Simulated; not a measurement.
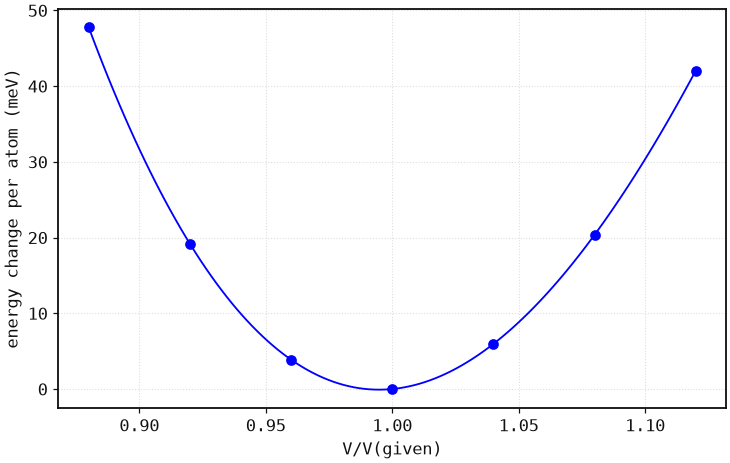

The picture above shows the energy change per atom against V/V(given) for La, space group P6/mmm (No. 191).

Starting cell:
```
CELL_PARAMETERS angstrom
6.02163 0.00000 0.00000
-3.01082 5.21489 0.00000
0.00000 0.00000 3.69020
ATOMIC_POSITIONS crystal
La 0.00000 0.00000 0.00000
La 0.33333 0.66667 0.50000
La 0.66667 0.33333 0.50000
```

Calculation: plane-wave DFT, scalar-relativistic PAW made under PBE with cores redone for the functional, no dispersion; the given relaxed cell is scaled uniformly, energy at zero smearing counts from the unscaled cell, pressure at the given Fermi-Dirac smearing is positive in compression. Level: revPBE, no spin polarisation.

- wave cutoff: 420 eV
- smearing width: 0.1 eV
- k mesh: 7×7×10

V(given) is 38.63 Å³/atom.

From this curve and the settings, what does the calculation give for the pressure at the same points?

The pressure falls from 3.81 GPa at V/V(given) 0.88 to −2.41 GPa at 1.12, and changes sign near 1.00.

```json
{"V/V(given)": "0.88", "pressure (GPa)": "3.81"}
{"V/V(given)": "0.92", "pressure (GPa)": "2.35"}
{"V/V(given)": "0.96", "pressure (GPa)": "1.09"}
{"V/V(given)": "1.00", "pressure (GPa)": "0.01"}
{"V/V(given)": "1.04", "pressure (GPa)": "-0.92"}
{"V/V(given)": "1.08", "pressure (GPa)": "-1.72"}
{"V/V(given)": "1.12", "pressure (GPa)": "-2.41"}
```

Timing: 7 timed runs behind this (revPBE equation of state; inputs of 3 atoms) needed 1.6 to 2.7 s of wall time each (median 1.9 s), on 2 threads (processor not recorded). The program was a development build.
